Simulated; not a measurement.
A series of calculations on CO2

### Relaxation

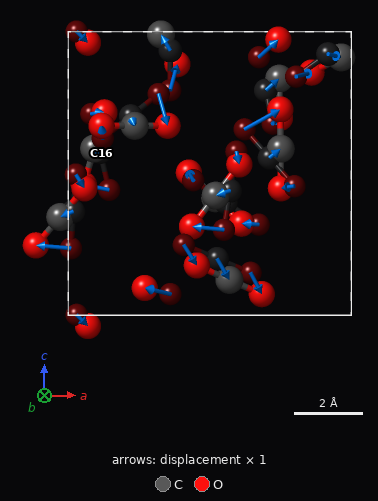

A relaxation of an amorphous cell of composition CO$_{2}$. The starting structure is drawn faded, the final one solid; blue arrows show the displacements, at their true length.

A ball-and-stick model of the cell of the calculation, seen along the b axis.

The cell holds 10 CO2. The run prepares the start of a later molecular dynamics calculation, from a guessed geometry.

All numbers below come from an electronic-structure code, DFT PBE-D3(BJ), scalar-relativistic, plane waves, PAW.

Input
```yaml
accuracy: low
crystal:
  lattice:
    - [8.406118, 0.0, 0.0]
    - [0.0, 8.406118, 0.0]
    - [0.0, 0.0, 8.406118]
  atoms:
    - { symbol: C, position: [0.5718995, 0.641772, 0.4388194] }
    - { symbol: O, position: [0.5497354, 0.6306122, 0.3008184] }
    - { symbol: O, position: [0.5940636, 0.6529318, 0.5768203] }
    - { symbol: C, position: [0.7110298, 0.3179744, 0.5551617] }
    - { symbol: O, position: [0.6229883, 0.3609822, 0.6554566] }
    - { symbol: O, position: [0.7990713, 0.2749666, 0.4548667] }
    - { symbol: C, position: [0.0187618, 0.6137926, 0.365773] }
    - { symbol: O, position: [0.027366, 0.5628612, 0.4961264] }
    - { symbol: O, position: [0.0101575, 0.664724, 0.2354196] }
    - { symbol: C, position: [0.3607336, 0.986039, 0.9337588] }
    - { symbol: O, position: [0.3609544, 0.9860407, 1.0739729] }
    - { symbol: O, position: [0.3605128, 0.9860373, 0.7935446] }
    - { symbol: C, position: [0.5261902, 0.2955675, 0.198486] }
    - { symbol: O, position: [0.4082783, 0.2377962, 0.2476724] }
    - { symbol: O, position: [0.6441022, 0.3533388, 0.1492996] }
    - { symbol: C, position: [0.113359, 0.9231009, 0.5756152] }
    - { symbol: O, position: [0.0818831, 0.8963104, 0.7095988] }
    - { symbol: O, position: [0.144835, 0.9498913, 0.4416317] }
    - { symbol: C, position: [0.2209846, 0.3821519, 0.7023014] }
    - { symbol: O, position: [0.1224666, 0.3199041, 0.6243304] }
    - { symbol: O, position: [0.3195026, 0.4443997, 0.7802723] }
    - { symbol: C, position: [0.6979569, 0.955993, 0.7928943] }
    - { symbol: O, position: [0.6739026, 1.028979, 0.9101738] }
    - { symbol: O, position: [0.7220111, 0.8830069, 0.6756149] }
    - { symbol: C, position: [0.9175343, 0.5001996, 0.9212733] }
    - { symbol: O, position: [1.0301316, 0.4744485, 1.000764] }
    - { symbol: O, position: [0.804937, 0.5259507, 0.8417825] }
    - { symbol: C, position: [0.5570225, 0.9722336, 0.3975722] }
    - { symbol: O, position: [0.6724323, 0.9869982, 0.3193249] }
    - { symbol: O, position: [0.4416127, 0.9574691, 0.4758194] }
basis:
  ecutwfc: 420.0
kpoints:
  mp_grid: { grid: [1, 1, 1] }
hamiltonian:
  xc: pbe
  dispersion: d3bj
scf:
  occupations: { method: fermi_dirac, width: 0.05 }
  lower_state_search: "off"
relax:
  f_tol: 0.3
  max_steps: 15
  adjacent_minimum: "off"
output:
  write_density: true
  write_potential: true
  elf: true
  volumetric_format: npy
```

Command:
```bash
dft run input.yaml --threads 1 --pin off --max-ram 3072MiB --backend cpu --events-out ev --progress --plain --runs-dir out
```

Atoms of which element are displaced furthest, and by how much?

Oxygen: up to 1.29 Å, against 0.75 Å for carbon.

Describe the change and its energy.

The atom that moves furthest is O5 (1.29 Å along [2 −1 1]). By element the largest moves are O 1.29 Å, C 0.75 Å. The cell stays as it was. Near-neighbour distances that change, for instance: C10–O11 1.179 → 1.169 Å. The energy falls by 65.2 meV per atom in 10 accepted moves (12 points after the start). Largest force component: 1.6 eV/Å at the start, 0.039 eV/Å at the end. 2 steps only repeated the SCF at the same geometry. The forces were under the threshold at step 7 (counted from 0), but the run went on from there.

Limits of the set-up: the program's low-accuracy preset was used; the periodic images lie only 8.4 Å apart, so the values are limited by the cell's size.

### Dynamics

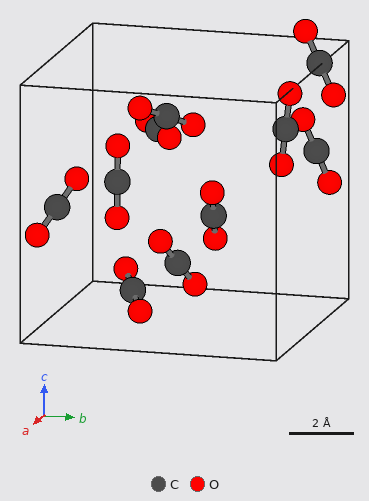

Starting frame of a dynamics run of a periodic cell with 10 CO2 at 1.23 g/cm³. The picture is a ball-and-stick view of the simulation cell, seen slightly off an axis.

Level of theory: DFT PBE-D3(BJ), scalar-relativistic, plane waves, PAW.

Input file:
```yaml
accuracy: low
crystal:
  lattice:
    - [8.406118, 0.0, 0.0]
    - [0.0, 8.406118, 0.0]
    - [0.0, 0.0, 8.406118]
  atoms:
    - { symbol: C, position: [0.52097525, 0.61981645, 0.42166652] }
    - { symbol: O, position: [0.43702403, 0.60240495, 0.31211884] }
    - { symbol: O, position: [0.60446158, 0.6382252, 0.53155939] }
    - { symbol: C, position: [0.7504478, 0.30895599, 0.58689848] }
    - { symbol: O, position: [0.74917049, 0.30990949, 0.7256578] }
    - { symbol: O, position: [0.75114419, 0.30775556, 0.44750404] }
    - { symbol: C, position: [-0.02784387, 0.60722111, 0.34591188] }
    - { symbol: O, position: [0.05767621, 0.56405547, 0.44724244] }
    - { symbol: O, position: [-0.11391661, 0.65053074, 0.24587402] }
    - { symbol: C, position: [0.32780082, 0.97897676, 0.99072299] }
    - { symbol: O, position: [0.27044638, 0.90774596, 1.09545209] }
    - { symbol: O, position: [0.38569336, 1.05001448, 0.88580262] }
    - { symbol: C, position: [0.56926687, 0.31805383, 0.12412722] }
    - { symbol: O, position: [0.4543947, 0.25795928, 0.17528946] }
    - { symbol: O, position: [0.68373705, 0.3784455, 0.07391259] }
    - { symbol: C, position: [0.09183956, 0.89982937, 0.58784945] }
    - { symbol: O, position: [0.12825802, 0.85717048, 0.71536801] }
    - { symbol: O, position: [0.05544768, 0.94077759, 0.46007171] }
    - { symbol: C, position: [0.23494846, 0.32202151, 0.66802086] }
    - { symbol: O, position: [0.11816058, 0.2463891, 0.66795882] }
    - { symbol: O, position: [0.35112192, 0.39849469, 0.66829349] }
    - { symbol: C, position: [0.74501393, 0.9647077, 0.8344881] }
    - { symbol: O, position: [0.74225346, 0.98078793, 0.97240887] }
    - { symbol: O, position: [0.74800787, 0.94925649, 0.69599045] }
    - { symbol: C, position: [0.96405701, 0.56169749, 0.90955749] }
    - { symbol: O, position: [1.06998235, 0.48760623, 0.96144179] }
    - { symbol: O, position: [0.85928349, 0.63556843, 0.85590621] }
    - { symbol: C, position: [0.51928307, 1.0078565, 0.41224429] }
    - { symbol: O, position: [0.6120735, 0.95613832, 0.32269044] }
    - { symbol: O, position: [0.42620746, 1.05810078, 0.50293517] }
basis:
  ecutwfc: 420.0
kpoints:
  mp_grid: { grid: [1, 1, 1] }
hamiltonian:
  xc: pbe
  dispersion: d3bj
scf:
  occupations: { method: fermi_dirac, width: 0.05 }
  lower_state_search: "off"
md:
  timestep: 1
  n_steps: 150
  ensemble: nvt_langevin
  temperature: 500.0
  initial_velocities: maxwell_boltzmann
  seed: 436162
  friction: 0.02
```

Run as
```bash
dft run input.yaml --threads 1 --pin off --max-ram 3072MiB --backend cpu --events-out ev --progress --plain --runs-dir out
```

**Predict how the run goes.**

Over the second half the temperature averages 423 K (spread ±62 K). The potential energy in the second half lies on average 36.7 meV per atom above the first frame. In the second half of the run the atoms are, in the root-mean-square, this far from where they began (common drift taken out): O 0.44 Å, C 0.30 Å. The heavy atoms stay within a fraction of a molecule's size of their starting places; so short a run doesn't tell a liquid from a solid.

Along the run (each row but the first and the last is the mean over the interval that it begins):

```csv
time (fs),potential energy (meV/atom),T (K)
0.0,0.0,483
18.0,19.8,373
36.0,29.3,325
54.0,32.2,348
72.0,30.8,370
90.0,35.3,475
108.0,38.6,434
126.0,40.7,371
144.0,43.0,453
```

The paths of the atoms:

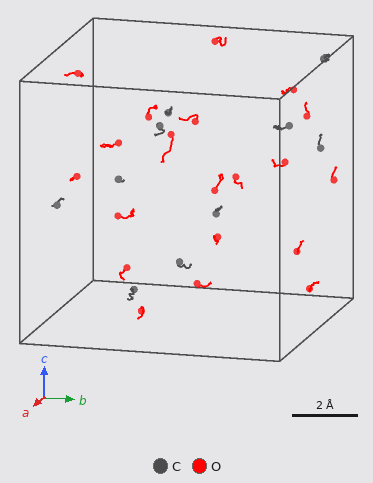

Limits of the set-up: the program's low-accuracy preset was used; the periodic images lie only 8.4 Å apart, so the values are limited by the cell's size.

The run took 7.9 min on 1 thread of Intel(R) Xeon(R) Platinum 8488C (Sapphire Rapids), on a shared host, peak memory 0.62 GiB.

### Dynamics

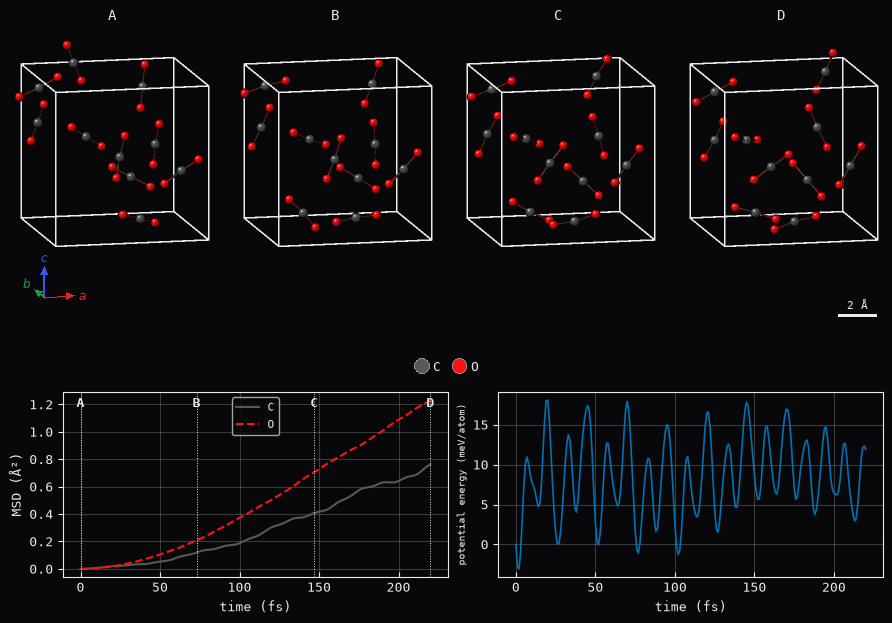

A Born-Oppenheimer molecular dynamics run of a periodic cell with 10 CO2 at 1.23 g/cm³, 220 fs long. It starts from the last geometry of an earlier run, with fresh velocities. Frames (A at 0 fs, B at 73 fs, C at 147 fs, D at 220 fs) and the history of the run. Style: ball-and-stick. Shown: the simulation cell, slightly off an axis. Atoms that leave the cell re-enter on the other side.

Method: DFT PBE-D3(BJ), scalar-relativistic, plane waves, PAW. Set-up: plane-wave cutoff 420 eV; k-point mesh 1 × 1 × 1; Fermi-Dirac smearing 0.05 eV; low-accuracy preset; constant energy (NVE); velocities drawn for 500 K; time step 1 fs.

**What happens in this trajectory?**

Root-mean-square distances from the starting positions over the second half, with the common drift of all atoms taken out: O 0.91 Å, C 0.71 Å. The heavy atoms stay within a fraction of a molecule's size of their starting places; so short a run doesn't tell a liquid from a solid. Over the second half the temperature averages 425 K (spread ±32 K). The potential energy in the second half lies on average 9.5 meV per atom above the first frame.

Limits of the set-up: the program's low-accuracy preset was used; the periodic images lie only 8.4 Å apart, so the values are limited by the cell's size.

The run took 9.8 min on 1 thread of Intel(R) Xeon(R) Platinum 8488C (Sapphire Rapids), on a shared host, peak memory 0.63 GiB.
